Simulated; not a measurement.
# Calculations on Li

Part 1: Relaxation

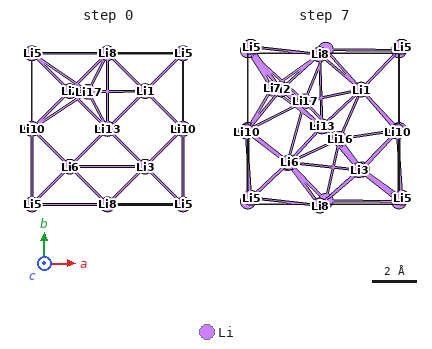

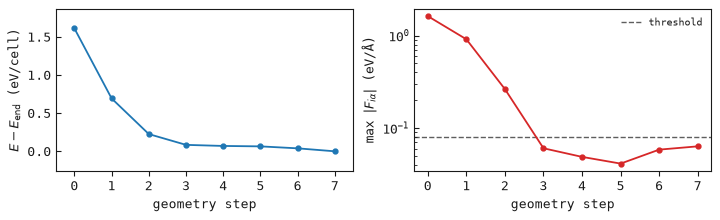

First and last geometry of a relaxation of a defect cell of composition Li, with the history of the run. The picture is a ball-and-stick view of the cell of the calculation (origin shifted), seen along the c axis.

It is an interstitial Li in bcc Li. The run prepares the start of a later molecular dynamics calculation, from a guessed geometry.

These are results of an electronic-structure code, DFT PBE-D3(BJ), scalar-relativistic, plane waves, PAW, not measurements.

Input
```yaml
accuracy: low
crystal:
  lattice:
    - [6.98, 0.0, 0.0]
    - [0.0, 6.98, 0.0]
    - [0.0, 0.0, 6.98]
  atoms:
    - { symbol: Li, position: [0.0, 0.0, 0.0] }
    - { symbol: Li, position: [0.5, 0.0, 0.0] }
    - { symbol: Li, position: [0.0, 0.5, 0.0] }
    - { symbol: Li, position: [0.0, 0.0, 0.5] }
    - { symbol: Li, position: [0.25, 0.25, 0.25] }
    - { symbol: Li, position: [0.5, 0.5, 0.0] }
    - { symbol: Li, position: [0.5, 0.0, 0.5] }
    - { symbol: Li, position: [0.75, 0.25, 0.25] }
    - { symbol: Li, position: [0.0, 0.5, 0.5] }
    - { symbol: Li, position: [0.25, 0.75, 0.25] }
    - { symbol: Li, position: [0.25, 0.25, 0.75] }
    - { symbol: Li, position: [0.5, 0.5, 0.5] }
    - { symbol: Li, position: [0.75, 0.75, 0.25] }
    - { symbol: Li, position: [0.75, 0.25, 0.75] }
    - { symbol: Li, position: [0.25, 0.75, 0.75] }
    - { symbol: Li, position: [0.75, 0.75, 0.75] }
    - { symbol: Li, position: [0.6218933, -0.0045152, 0.7471981] }
basis:
  ecutwfc: 420.0
kpoints:
  mp_grid: { grid: [2, 2, 2] }
hamiltonian:
  xc: pbe
  dispersion: d3bj
scf:
  occupations: { method: fermi_dirac, width: 0.1 }
  lower_state_search: "off"
relax:
  f_tol: 0.08
  max_steps: 25
  adjacent_minimum: "off"
```

Run as
```bash
dft run input.yaml --threads 1 --pin off --max-ram 3072MiB --backend cpu --events-out ev --progress --plain --runs-dir out
```

> What do the curves and the structures tell?

It converged. The energy falls by 1.612 eV per cell of the calculation in 7 geometry steps. Largest force component: 1.6 eV/Å at the start, 0.064 eV/Å at the end. Li16 moves most: 0.88 Å roughly along [3 −2 0]. The cell doesn't change. Among the contacts that change: Li7–Li16 3.022 → 4.498 Å, Li2–Li16 3.022 → 4.006 Å, Li7–Li14 3.022 → 3.776 Å, Li12–Li17 3.958 → 3.244 Å. Among the angles between lasting bonds that change: Li7–Li17–Li16 103.2° → 136.1°, Li15–Li17–Li16 84.1° → 104.6°, Li2–Li17–Li14 99.9° → 80.7°. Cost: 25 s on 1 thread of Arm Neoverse V2, with other jobs on the host, peak memory 0.46 GiB.

Limits of the set-up: the k-point mesh may be coarse for a cell with partly filled bands; the program's low-accuracy preset was used; the periodic images lie only 7.0 Å apart, so the values are limited by the cell's size.

Part 2: Dynamics

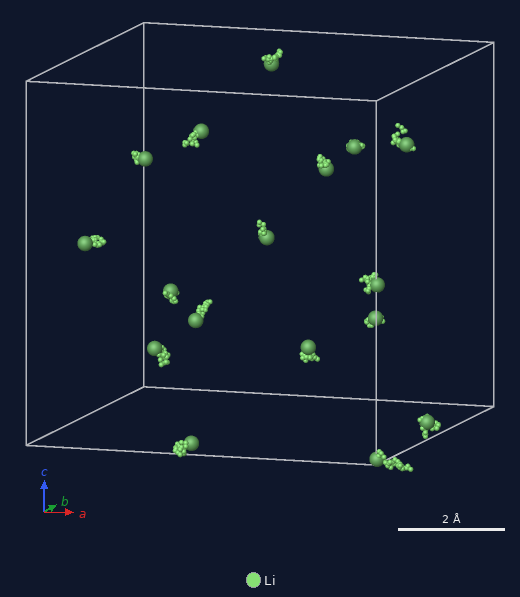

Molecular dynamics of Li with an interstitial Li (17 atoms in the cell), 200 fs long. Dots mark each atom's position at evenly spaced times, in the colour of its element; spheres stand at the starting positions. Seen slightly off an axis in the simulation cell.

Method: DFT PBE-D3(BJ), scalar-relativistic, plane waves, PAW. Run with plane-wave cutoff 420 eV; k-point mesh 2 × 2 × 2; Fermi-Dirac smearing 0.1 eV; low-accuracy preset; Langevin thermostat (NVT); set temperature 1200 K; time step 1 fs; friction 1 per fs.

> Describe the motion.

In the second half of the run the atoms are, in the root-mean-square, this far from where they began (common drift taken out): Li 0.29 Å. That is small against the typical shortest distance between atoms in the first frame, about 2.7 Å: the atoms vibrate about their sites and the arrangement holds. The friction is so strong that the slow modes are overdamped, and the motion no longer resembles free dynamics.

Limits of the set-up: the k-point mesh may be coarse for a cell with partly filled bands; the program's low-accuracy preset was used; the periodic images lie only 7.0 Å apart, so the values are limited by the cell's size.

Cost: 10 min on 1 thread of Arm Neoverse V2, with other jobs on the host, peak memory 0.53 GiB.

Part 3: Dynamics

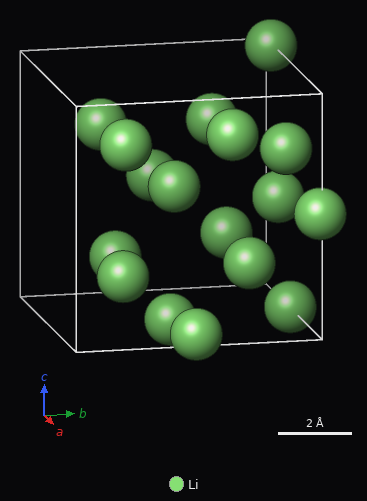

Starting frame of a dynamics run of Li with an interstitial Li (17 atoms in the cell). It starts from the last geometry of an earlier run, with fresh velocities. The picture is a spheres-only view of the simulation cell, seen slightly off an axis.

All numbers below come from DFT PBE-D3(BJ), scalar-relativistic, plane waves, PAW.

Input file:
```yaml
accuracy: low
crystal:
  lattice:
    - [6.98, 0.0, 0.0]
    - [0.0, 6.98, 0.0]
    - [0.0, 0.0, 6.98]
  atoms:
    - { symbol: Li, position: [0.10456946, -0.00918624, -0.00810454] }
    - { symbol: Li, position: [0.46159006, -0.01213788, 0.00920006] }
    - { symbol: Li, position: [-0.01145873, 0.48553702, 0.04252669] }
    - { symbol: Li, position: [-0.02910597, -0.00671714, 0.50251139] }
    - { symbol: Li, position: [0.29920394, 0.31376032, 0.21133998] }
    - { symbol: Li, position: [0.53347494, 0.48440604, 0.00038323] }
    - { symbol: Li, position: [0.4193336, -0.05158194, 0.44933829] }
    - { symbol: Li, position: [0.71185921, 0.2514001, 0.2263705] }
    - { symbol: Li, position: [0.00853319, 0.52976505, 0.46569743] }
    - { symbol: Li, position: [0.26288829, 0.77345531, 0.27714682] }
    - { symbol: Li, position: [0.260226, 0.26398464, 0.74309573] }
    - { symbol: Li, position: [0.51032968, 0.50493756, 0.53509186] }
    - { symbol: Li, position: [0.71466423, 0.76366134, 0.25611233] }
    - { symbol: Li, position: [0.77233754, 0.24828655, 0.77520262] }
    - { symbol: Li, position: [0.22191614, 0.72398319, 0.73177353] }
    - { symbol: Li, position: [0.8392196, 0.66692642, 0.81081947] }
    - { symbol: Li, position: [0.64457581, -0.07135403, 0.69803772] }
basis:
  ecutwfc: 420.0
kpoints:
  mp_grid: { grid: [2, 2, 2] }
hamiltonian:
  xc: pbe
  dispersion: d3bj
scf:
  occupations: { method: fermi_dirac, width: 0.1 }
  lower_state_search: "off"
md:
  timestep: 1
  n_steps: 300
  ensemble: nvt_nose_hoover
  temperature: 1680.0
  initial_velocities: maxwell_boltzmann
  seed: 15982
  nose_hoover: { tau: 100.0, chain_length: 5 }
```

Command:
```bash
dft run input.yaml --threads 1 --pin off --max-ram 3072MiB --backend cpu --events-out ev --progress --plain --runs-dir out
```

> What does the trajectory do?

The mean temperature in the second half is 1729 K (standard deviation 210 K). The potential energy in the second half lies on average 110 meV per atom above the first frame. In the second half of the run the atoms are, in the root-mean-square, this far from where they began (common drift taken out): Li 1.92 Å. That is a large part of the typical shortest distance between atoms in the first frame, about 2.5 Å and still growing: the atoms leave their places as in a liquid.

Along the run (each row but the first and the last is the mean over the interval that it begins):

```csv
time (fs),potential energy (meV/atom),T (K)
0.0,0.0,1680
50.0,68.3,1289
100.0,98.2,1366
150.0,110.0,1629
200.0,98.2,1865
250.0,120.2,1694
300.0,125.3,1637
```

The paths of the atoms:

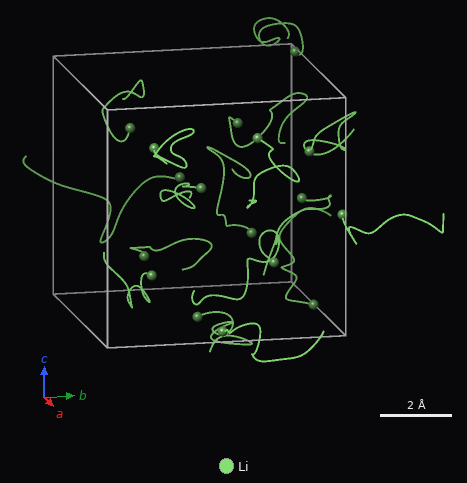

Limits of the set-up: the k-point mesh may be coarse for a cell with partly filled bands; the program's low-accuracy preset was used; the periodic images lie only 7.0 Å apart, so the values are limited by the cell's size.

The run took 14 min on 1 thread of Arm Neoverse V2, with other jobs on the host, peak memory 0.51 GiB.
